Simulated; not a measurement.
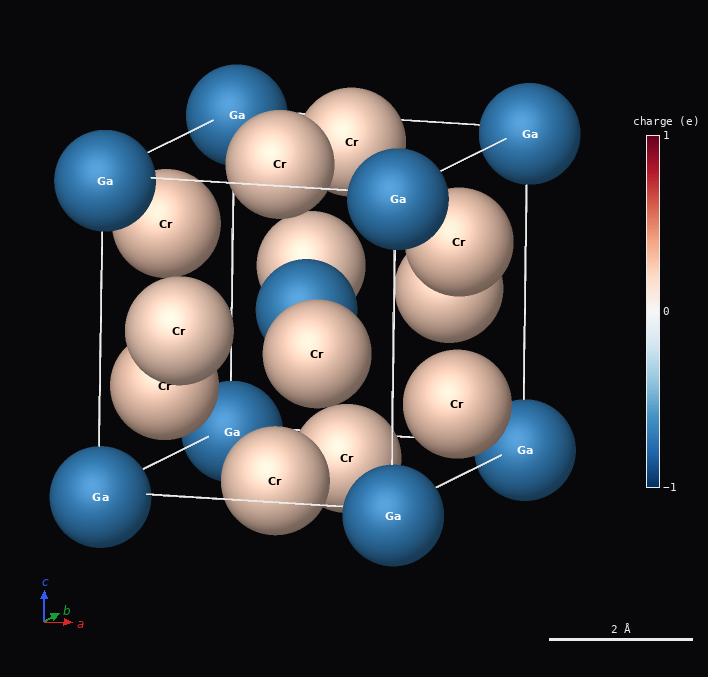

The crystal in a spheres-only representation, seen slightly off an axis. The frame is the simulation cell; atoms at its boundary are shown with their periodic copies. The atoms of this Cr3Ga cell are coloured by their Bader charge.

Level of theory and settings: DFT, PAW plane waves, PBEsol+U, spin-orbit, a basis cut at 420 eV, k-mesh 4×4×4, Fermi-Dirac smearing of 0.1 eV, U_eff = 2.92 eV on Cr d, spinor wavefunctions. The state is antiferromagnetic. The pressure of the cell is 44 GPa.

**Who donates electrons here and who accepts them?**

Most positive: Cr; most negative: Ga. Charges: about Cr +0.2 e; Ga -0.7 e.

The structure is a known structure type with the cell strained and the atoms shaken on purpose; no relaxation was done. The program was used for an electronic-structure calculation on it.

At this level of theory the cell isn't at rest (compressed, at 44 GPa and force components up to 2.0 eV/Å), so its distances can differ from those at equilibrium, the more so the softer the solid, and its magnetic state may change on relaxation.

Timing: the run behind this (8 atoms in its input) took 11 min of wall time on 4 threads (processor not recorded). The program was a development build.
